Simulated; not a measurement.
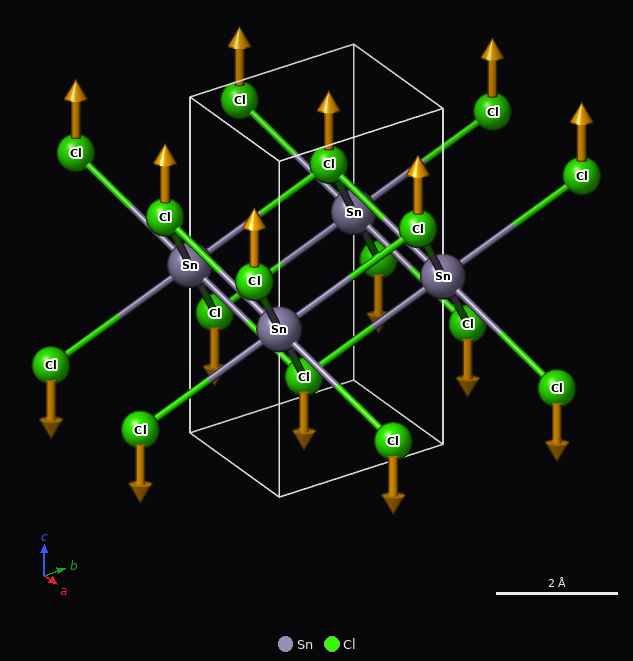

Normal modes of crystalline SnCl2 (a generated structure), at the zone centre. The optical levels lie at 52 (×2), 149 (×2), 172, 180 cm⁻¹. One mode is drawn. The orange arrows are the displacements of the atoms (eigenvector over the root of the mass), of arbitrary overall length and sign. The picture is a ball-and-stick view of the cell of the calculation, seen slightly off an axis.

Theory: DFT PBE+D3(BJ), scalar-relativistic, plane waves, PAW. Set-up: plane-wave cutoff 420 eV; k-point mesh 10 × 10 × 6; occupations fixed; no spin polarisation.

Frequencies are those without the non-analytic (LO–TO) term.

**To which level does it belong?**

The level at 180 cm⁻¹. This is the A₁g mode, the highest optical level, Raman-active by symmetry. The Sn atoms stay at rest; all motion is along c; atoms of one kind move against one another, with no net shift of their sublattice.

Timing: the PBE+D3(BJ) phonon run behind this took 8.6 min on one thread of Intel Xeon Platinum 8259CL (Skylake/Cascade Lake), with a peak memory of 1.4 GiB. The host was shared, so the time is rough. The program was a development build.
